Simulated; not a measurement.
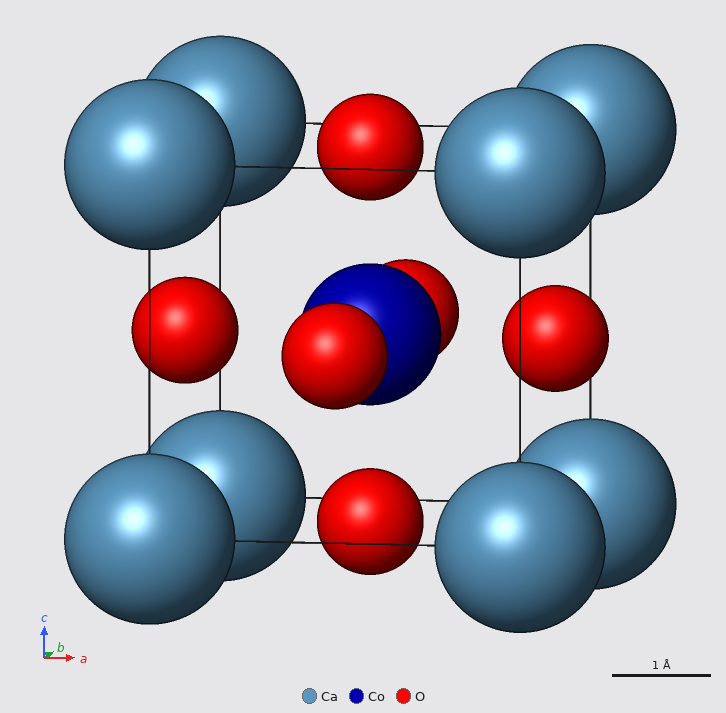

View slightly off an axis, drawn as a spheres-only model. Thin lines show the simulation cell, with boundary atoms drawn in all their periodic places.

```xyz
5
Lattice="3.8651 0.0000 0.0000 0.0000 3.8651 0.0000 0.0000 0.0000 3.8651" Properties=species:S:1:pos:R:3 pbc="T T T"
Ca    0.0000    0.0000    0.0000
Co    1.9326    1.9326    1.9326
O     0.0000    1.9326    1.9326
O     1.9326    0.0000    1.9326
O     1.9326    1.9326    0.0000
```

Run with DFT, PAW plane waves, PBE, spin-orbit and these settings: 420 eV cutoff, a 6×6×6 mesh of k-points, Fermi-Dirac smearing of 0.1 eV, spinor wavefunctions. The state is ferromagnetic. The pressure of the cell is -11 GPa.

Q: How are the electrons shared out in a Bader analysis?

A: Ca +1.62 e; Co +1.57 e; O -1.06 e.

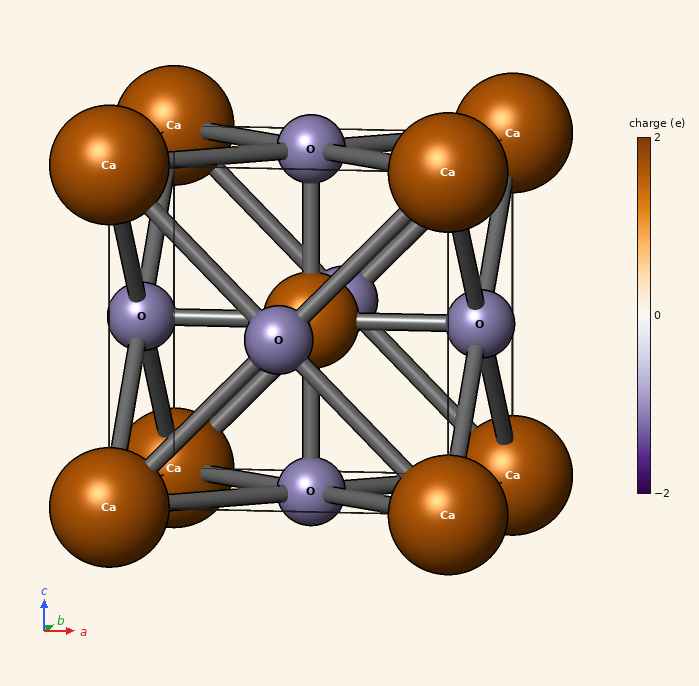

The atoms coloured by those charges.

Where the cell comes from: a generated cell, made by putting these elements into a known structure type (the compound may or may not exist in this form). No relaxation was applied. It was the input of a calculation with the program.

At this level of theory the cell isn't at rest (stretched, at -11 GPa), so its distances can differ from those at equilibrium, the more so the softer the solid, and its magnetic state may change on relaxation.

Time and hardware: the run behind this (5 atoms in its input) took 2.7 min of wall time on 2 threads (processor not recorded). The program was a development build.
